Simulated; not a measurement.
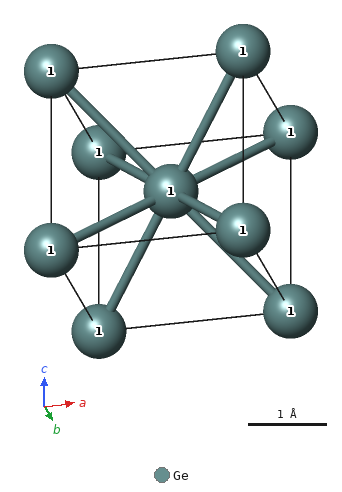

The structure as given in the input (ball-and-stick view of the cell 2 times as large as that of the calculation, set on its symmetry axes, seen at an oblique angle; atoms are numbered from 1 in the order of the input). Near neighbours in the crystal (not all of them lie inside the picture): Ge has 8 Ge at 2.19 Å.

**Single-point calculation of Ge**

The run: single-point calculation of Ge (Im-3m, 1 atom in the cell). Method and program: DFT, PBE, PAW with the program's default frozen-core files, scalar-relativistic, no spin polarisation.

Its volume is 0.42 times that of the source entry. It belongs to a series of runs on one base structure; here: volume scaled by 0.422, to set the pressure. Figures and captions count atoms from 1; the log counts them from 0 in places.

**The program's output**
```
Engine: dft, x86_64-unknown-linux-gnu
Pseudopotentials: kind: paw
Pseudopotential: Ge, paw, valence charge 14, recommended cutoff 420 eV (normal), Ge.paw
Functional definition: PBE
  parameter kappa = 0.804
  parameter beta = 0.06672455060314922
  exchange = pbe_x(kappa = kappa, mu = beta*pi^2/3)
  correlation = pbe_c(beta = beta)
Crystal: 1 atoms, lattice volume = 8.140 Å³
Basis set: ecut = 420 eV, 141 PW (Γ), exchange–correlation on 30×30×30 points (8 copies of the dense FFT grid, shifted against one another)
Bands: 11, of which v1, the nominal top of the filled ones, is band 7 counted from 1 (6 counted from 0)
Symmetry: 48 space group operations
Space group: Im-3m (ITA 229), of the structure as read, at distance tolerance 2.0e-5 Å
k-points: 286 of 9261
Non-local potential: Ge, projectors of the file, l = 0: 2, l = 1: 2, l = 2: 3, l = 3: 1
PAW form: soft (Blöchl's): semilocal exchange-correlation on the pseudo side does not see the compensation charge
PAW one-centre angular grid: Ge, 590 points (default); XC on 64 Gauss nodes
Initial density: superposition of atomic densities (neutral atoms: chi_scale 0, normalization atom), corrected by the library's trained network
Initial wavefunctions: pseudopotential atomic-orbital guess
Functional: x = pbe(κ = 0.804, μ = 0.2195149727645171), c = pbe(β = 0.06672455060314922)
SCF iter   1: F=—  HF=-4288.502116 eV  |F-HF|=—  |Δ(HF+E_count)|=         —  Δρ=3.72e-2  dr2=2.85e-2  ethr=1.77e-3  ⟨swp⟩=5.1  Hψ=17081  notcnv=0
preconditioner: auto → none  [metal: Δε(μ)=0.090 eV  Ē_g=35.011 eV  σ=0.100 eV  W_gap=0.21  n_scr=0 (ndim 8)  ℏωp=48.7 eV  f_vac=0.000  D(μ)=0.28/eV (n_scr^D=0)]
SCF iter   2: F=—  HF=-4288.498980 eV  |F-HF|=—  |Δ(HF+E_count)|=   3.14e-3  Δρ=1.81e-2  dr2=6.68e-3  ethr=2.03e-4  ⟨swp⟩=1.0  Hψ=5451  notcnv=0
SCF iter   3: F=—  HF=-4288.498249 eV  |F-HF|=—  |Δ(HF+E_count)|=   7.31e-4  Δρ=2.70e-4  dr2=3.71e-6  ethr=4.77e-5  ⟨swp⟩=1.0  Hψ=3092  notcnv=0
SCF iter   4: F=—  HF=-4288.498235 eV  |F-HF|=—  |Δ(HF+E_count)|=   1.39e-5  Δρ=2.04e-4  dr2=1.31e-6  ethr=2.65e-8  ⟨swp⟩=2.0  Hψ=5117  notcnv=0  defer=1
iter 5 did not close the SCF: its close was put off for the readings that it lacked (scf_convergence_deferred on its scf_iter line)
SCF iter   5: F=-4288.498233 eV  HF=-4288.498233 eV  |F-HF|=7.84e-8  |Δ(HF+E_count)|=   1.25e-6  Δρ=4.31e-5  dr2=6.46e-8  ethr=9.36e-9  ⟨swp⟩=2.1  Hψ=4970  notcnv=0  defer=1
SCF iter   6: F=-4288.498233 eV  HF=-4288.498233 eV  |F-HF|=3.01e-10  |Δ(HF+E_count)|=   3.05e-8  Δρ=3.23e-6  dr2=3.31e-10  ethr=4.62e-10  ⟨swp⟩=2.5  Hψ=10737  notcnv=0
SCF 1 converged in 6 iterations: F = -4288.498233 eV  dr2 = 3.31e-10
  greatest PAW one-centre occupation: 0.999 electrons in one spin orbital (limit 2), on the Ge atom at site 0 (counted from 0), in its partial waves of l = 2
```

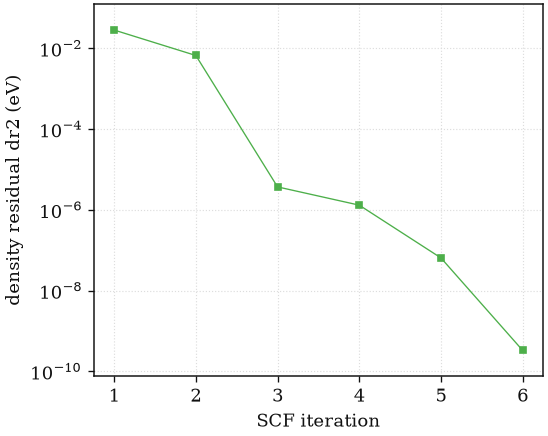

Convergence of the self-consistent field: density residual dr2 against the SCF iteration. The residual falls at every step.

```
SCF converged after 6 iterations
Free energy (F): -4288.498233 eV
Harris-Foulkes:  -4288.498233 eV  (|F-HF|=3.01e-10)
Internal energy: -4288.489185 eV  (E = F + TS)
E sigma→0 (E₀):  -4288.493709 eV
Entropy (-TS):   -0.009048 eV (-9.048 meV/atom)
Fermi energy:    30.302611 eV
--- Per-component energies (eV) ---
  E_band       = 121.948345
  E_kinetic    = 132.959743
  E_local      = -1382.872334  (includes V_loc(G=0)·N_el)
  E_nonlocal   = 424.230376
  E_hartree    = 667.375242
  E_xc         = -85.141470
  E_vxc        = -77.197779  (∫ρ·V_xc dr)
  E_paw        = -2018.768692  (= ΣΔE_a)
  E_vpaw       = -309.921708  (= ΣTr[D̂ρ^β])
  E_aug_tail   = 0.000438  (compensation charges beyond the density's cutoff)
  E_ewald      = -2026.272489
  E_smearing   = -0.009048  (= −TS)
  E_closure    = 0.000000  (closes the sum)
  Σ components = -4288.498233   (vs F -4288.498233, Δ=0.00e0)
--- Forces (eV/Å), atoms counted from 1 ---
  atom   1  Ge    -0.00000000    -0.00000000    -0.00000000
  max |Σ_I F_I| component: 4.01e-32 eV/Å
--- Stress (GPa, compression-positive) ---
      394.610197      -0.000000      -0.000000
       -0.000000     394.610197      -0.000000
        0.000000      -0.000000     394.610197
  P = ⅓ Tr σ = 394.6102 GPa (3946.102 kbar)
--- Band table (eV; the first three rows and the last of 286) ---
  k-point 0: bands = ["3.3854", "3.3854", "3.3854", "4.1236", "4.1236", "6.5328", "51.5526", "51.5526", "51.5526", "52.8647", "52.8647"]
  k-point 1: bands = ["3.3768", "3.3892", "3.4105", "4.1149", "4.1239", "6.6436", "49.1668", "50.6389", "50.9213", "51.0782", "51.9413"]
  k-point 2: bands = ["3.3519", "3.3961", "3.4842", "4.0905", "4.1248", "6.9806", "45.5620", "49.0361", "49.2661", "49.2842", "51.1974"]
  k-point 285: bands = ["2.8219", "2.8273", "4.4698", "4.4698", "4.4749", "27.7242", "28.4913", "28.4913", "33.6431", "34.1605", "37.3525"]
```

This output came from the following input.

**Input file**
```yaml
crystal:
  lattice:
    - [-1.267243136, 1.267243136, 1.267243136]
    - [1.267243136, -1.267243136, 1.267243136]
    - [1.267243136, 1.267243136, -1.267243136]
  atoms:
    - { symbol: Ge, position: [0.0, 0.0, 0.0] }
kpoints:
  mp_grid: { grid: [21, 21, 21] }
scf:
  occupations: { method: fermi_dirac, width: 0.1 }
hamiltonian:
  xc: pbe
  pseudopotentials: { kind: paw }
output:
  forces: true
  stress: true
  eigenvalues: true
```

Launch command:
```bash
dft run input.yaml --threads 2 --pin off --max-ram 5120MiB --backend cpu --events-out ev --progress --plain --runs-dir out
```

**Results in brief**

| quantity | value |
| --- | --- |
| outcome | converged |
| space group (tolerance 0.01 Å) | Im-3m (229) |
| electrons treated | 14 |
| free energy | −4288.4982 eV |
| Fermi energy | 30.303 eV |
| pressure | 394.61 GPa |
| largest force (length of the vector) | under 0.001 eV/Å |
| hardware | 2 threads of Intel Xeon (Sapphire Rapids), 16 GiB of memory available, shared host |
| wall time | 0.82 s (CPU time 1.4 s) |
| peak memory | 0.35 GiB |

**Notes**

The cell is under a pressure of 395 GPa at this level, so it is not at its volume of zero pressure.
